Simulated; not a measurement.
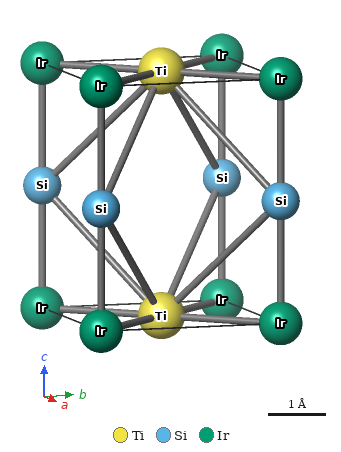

Solid TiSiIr (a generated structure, set up in P4/mmm) (coarse preliminary run), before the relaxation. The picture is a ball-and-stick view of the cell of the calculation, seen slightly off an axis.

Theory: DFT PBE, scalar-relativistic, plane waves, PAW.

Input
```yaml
crystal:
  lattice:
    - [3.34518685, 0.0, 0.0]
    - [0.0, 3.34518685, 0.0]
    - [0.0, 0.0, 4.36793818]
  atoms:
    - { symbol: Ti, position: [0.5, 0.5, 0.0] }
    - { symbol: Si, position: [0.0, 0.0, 0.5] }
    - { symbol: Ir, position: [0.0, 0.0, 0.0] }
basis:
  ecutwfc: 420
kpoints:
  mp_grid: { grid: [6, 6, 4] }
hamiltonian:
  xc: pbe
scf:
  occupations: { method: gaussian, width: 0.1 }
  lower_state_search: "off"
output:
  forces: true
  stress: true
  eigenvalues: true
relax:
  adjacent_minimum: "off"
  f_tol: 0.04
  max_steps: 70
  cell: { stress_tol: 0.4 }
```

Launched with:
```bash
dft run input.yaml --threads 1 --pin off --max-ram 2560MiB --backend cpu --events-out ev --progress --plain --runs-dir out
```

### Predict the outcome.

No atom moves by more than 0.005 Å relative to the cell. Cell: a = b 3.345 → 3.598 Å (+7.6 %), c 4.368 → 4.568 Å (+4.6 %). Volume +21.0 %. Near-neighbour distances that change, for instance: Ti1–Si2 3.219 → 3.419 Å, Ti1–Ir3 2.365 → 2.544 Å, Si2–Ir3 2.184 → 2.284 Å. The space group stays P4/mmm (No. 123). After 3 accepted moves (4 points after the start) the energy has fallen by 331 meV per atom. All forces vanish by symmetry, so only the cell relaxes. The pressure goes from 36.19 to 0.19 GPa. The SCF was repeated once at an unchanged geometry on a basis and grid sized afresh for the cell, which shifted the energy by 2.2 meV per atom at most.

The structure at the end:

```
CELL_PARAMETERS angstrom
3.59846 0.00000 0.00000
0.00000 3.59846 0.00000
0.00000 0.00000 4.56769
ATOMIC_POSITIONS crystal
Ti 0.50000 0.50000 0.00000
Si 0.00000 0.00000 0.50000
Ir 0.00000 0.00000 0.00000
```

After the run, drawn alike:

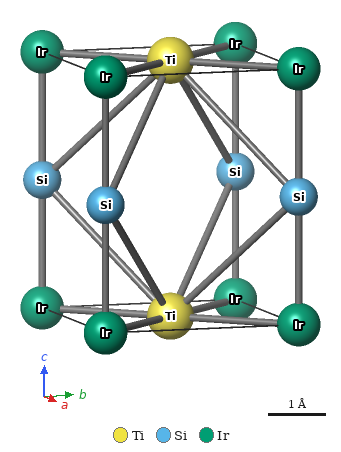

Run time: a run of the PBE cell relaxation behind this (3 atoms in its input) took 11 s of wall time on one thread of Arm Neoverse V1, with a peak memory of 0.36 GiB. The host was shared with other jobs. The program was a development build.
